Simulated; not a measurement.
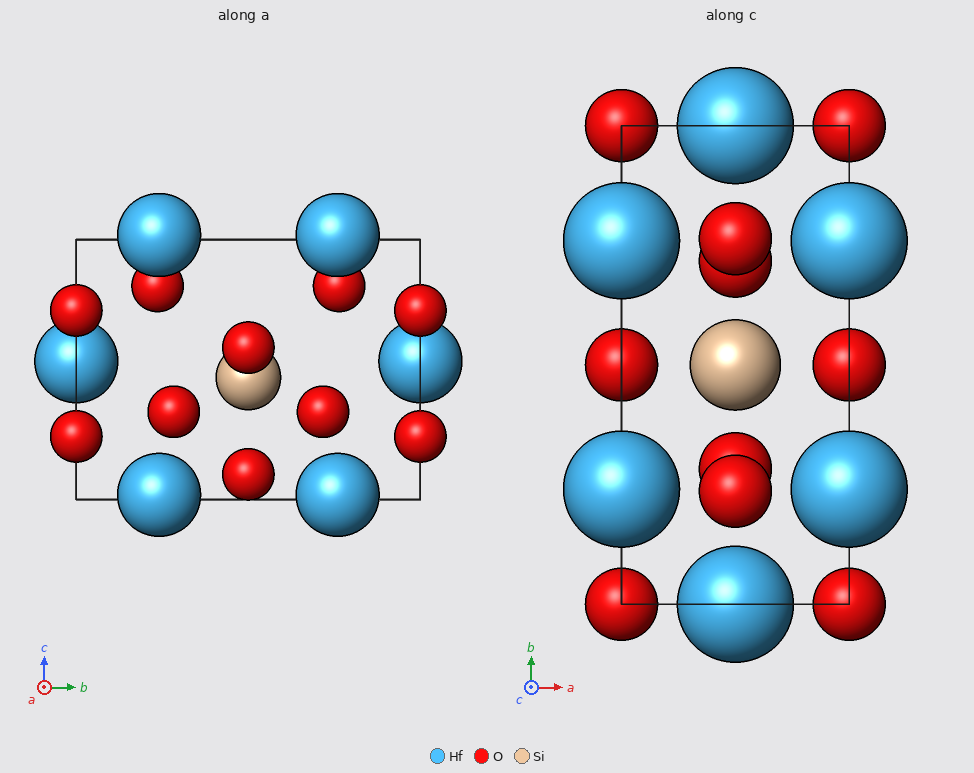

This spheres-only model is shown along the a axis and along the c axis. The conventional unit cell is drawn as a box.

Hf3SiO8, space group Pmm2 (No. 25), a = 3.39 Å, b = 7.13 Å, c = 5.38 Å, α = 90.00°, β = 90.00°, γ = 90.00°.

Computational set-up: unnamed code, difference of finished runs, DFT, r2SCAN, plane waves, PAW, a kinetic-energy cutoff of 500 eV.

> Is it conducting or gapped at this level?

An insulator at this level, with a gap of 3.61 eV.

Its origin is a structure type filled with these elements by a generator (whether the compound takes this form wasn't checked). Earlier steps of the study may have refined or changed the cell and positions. The program was used for an electronic-structure calculation on it.
